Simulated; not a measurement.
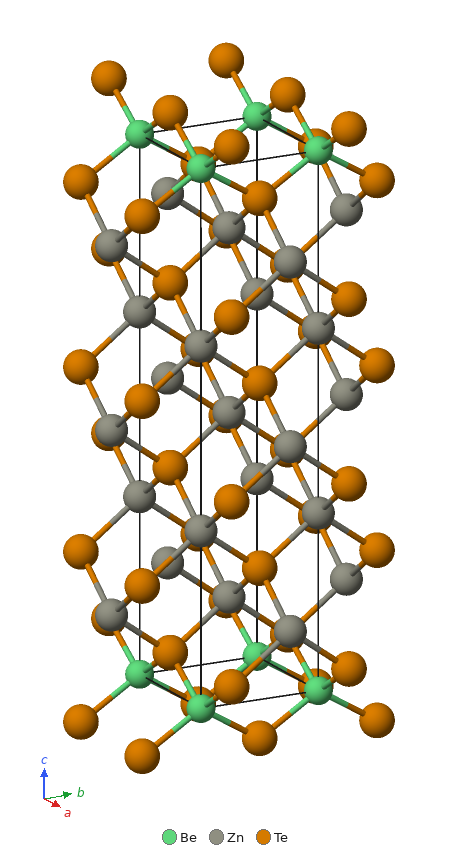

Shown here is a ball-and-stick view of the crystal, taken slightly off an axis. Thin lines show the conventional unit cell, with boundary atoms drawn in all their periodic places. Every bond is drawn to its end, so some atoms lie outside the box.

BeZn5Te6, space group P-4m2 (No. 115), a = 4.303 Å, b = 4.303 Å, c = 18.343 Å, α = 90.00°, β = 90.00°, γ = 90.00°. Provenance: a structure type filled with these elements by a generator (whether the compound takes this form wasn't checked). Earlier steps of the study may have refined or changed the cell and positions. It was the input of a calculation with the program.

This one geometry was computed with an electronic-structure code (DFT, plane waves, PAW) at three levels of theory: LDA, r2SCAN and PBE.

Which level gives the highest pressure at this volume, and what does that say about its equilibrium volume?

Highest: PBE (0.0 GPa), which points to the largest equilibrium volume. Lowest, with the smallest volume: LDA (-4.0 GPa). Levels within 0.5 GPa of each other can't be told apart.

How does the band gap change with the level of theory?

LDA: a gap of 1.13 eV, direct; PBE: a gap of 1.35 eV, direct; r2SCAN: a gap of 1.90 eV, direct.

Collect the results in a table.

| level | cutoff (eV) | k-mesh of the run's cell | gap (eV) | pressure (GPa) |
| --- | --- | --- | --- | --- |
| LDA | 420 | 6×6×2 | 1.13 | -4.0 |
| r2SCAN | 500 | 6×6×2 | 1.90 | -1.3 |
| PBE | 420 | 6×6×2 | 1.35 | 0.0 |

Gaps are taken on the k-mesh or band path of each run.

Wall times with 12 atoms in the input: PBE single point, 2.9 min; LDA single point, 2.9 min; r2SCAN single point, 4.5 min. They ran on one thread of AMD EPYC 9R45 (Zen 5). Launch command: `dft run input.yaml --threads 1 --pin off --max-ram 2560MiB --backend cpu --events-out ev --progress --plain --runs-dir out`. Each time covers all that its run computed. The hosts were shared with other jobs. The program was a development build.
